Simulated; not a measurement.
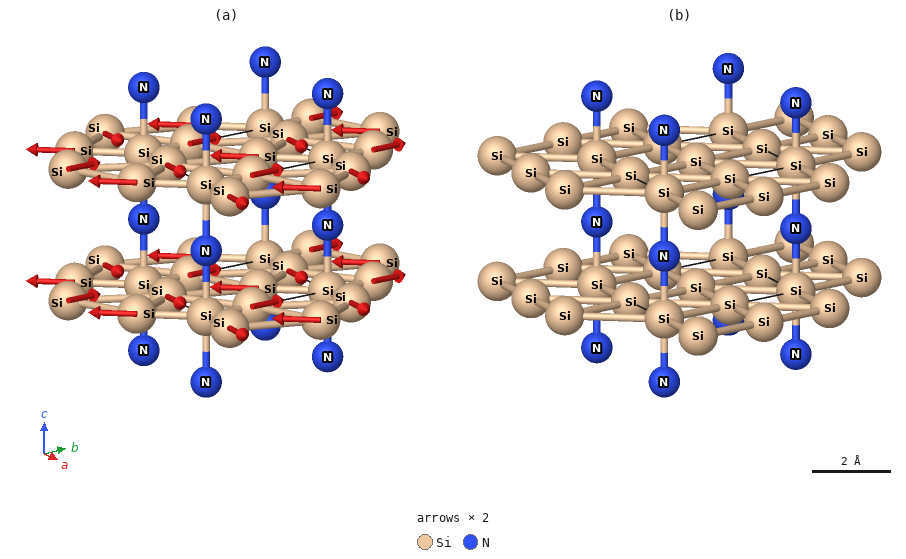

The structure of crystalline Si4N (a generated structure, set up in P-62m) (coarse preliminary run) before (left) and after (right) a relaxation, at one scale. The red arrows give the displacements (the part carried along by the change of the cell is left out), magnified 2 times.

A ball-and-stick model of the cell of the calculation, seen slightly off an axis.

These are results of DFT PBE, scalar-relativistic, plane waves, PAW, not measurements.

The input:
```yaml
crystal:
  lattice:
    - [4.81613369, 0.0, 0.0]
    - [-2.40806685, 4.17089413, 0.0]
    - [0.0, 0.0, 3.44413562]
  atoms:
    - { symbol: Si, position: [0.37704343, 0.0, 0.0] }
    - { symbol: Si, position: [0.0, 0.37704343, 0.0] }
    - { symbol: Si, position: [0.62295657, 0.62295657, 0.0] }
    - { symbol: Si, position: [0.0, 0.0, 0.0] }
    - { symbol: "N", position: [0.0, 0.0, 0.5] }
basis:
  ecutwfc: 420
kpoints:
  mp_grid: { grid: [6, 6, 6] }
hamiltonian:
  xc: pbe
scf:
  occupations: { method: gaussian, width: 0.1 }
  lower_state_search: "off"
output:
  forces: true
  stress: true
  eigenvalues: true
relax:
  adjacent_minimum: "off"
  f_tol: 0.04
  max_steps: 70
  cell: { stress_tol: 0.4 }
```

Launched with:
```bash
dft run input.yaml --threads 1 --pin off --max-ram 2560MiB --backend cpu --events-out ev --progress --plain --runs-dir out
```

### What changed between the two?

The largest moves relative to the cell, 0.64 Å, are those of Si1, Si2 and Si3. Si3 goes along [−1 −1 0]. N stays in place. Cell: a = b 4.816 → 5.217 Å (+8.3 %), c 3.444 → 3.293 Å (−4.4 %). Volume +12.2 %. Some distances before and after: Si1–Si4 1.816 → 2.609 Å, Si1–N5 2.503 → 3.085 Å, Si1–Si4 (another image) 3.000 → 2.609 Å, Si4–N5 1.722 → 1.647 Å. Among the angles between lasting bonds that change: Si2–Si1–Si3 73.9° → 120.0°, Si2–Si1–Si3 166.1° → 120.0°, Si2–Si1–Si2 133.9° → 180.0°. The space group (tolerance 0.01 Å) goes from P-62m (No. 189) to P6/mmm (No. 191). After 6 accepted moves (9 points after the start) the energy has fallen by 9.380 eV per cell of the calculation. The largest force component goes from 14 to 0.00017 eV/Å. The pressure goes from 64.94 to 0.07 GPa. The line search rejected the trial step at point 5 of the run, counted from 0. At 2 points the geometry stayed and the basis and grid were re-selected for the new cell (energy shift of 22.4 meV per cell of the calculation at most each time).

The PBE cell relaxation behind this (5 atoms in its input) needed 47 s of wall time on one thread of Intel Xeon at 2.7 GHz, with a peak memory of 0.39 GiB. The host was shared with other jobs. The program was a development build.
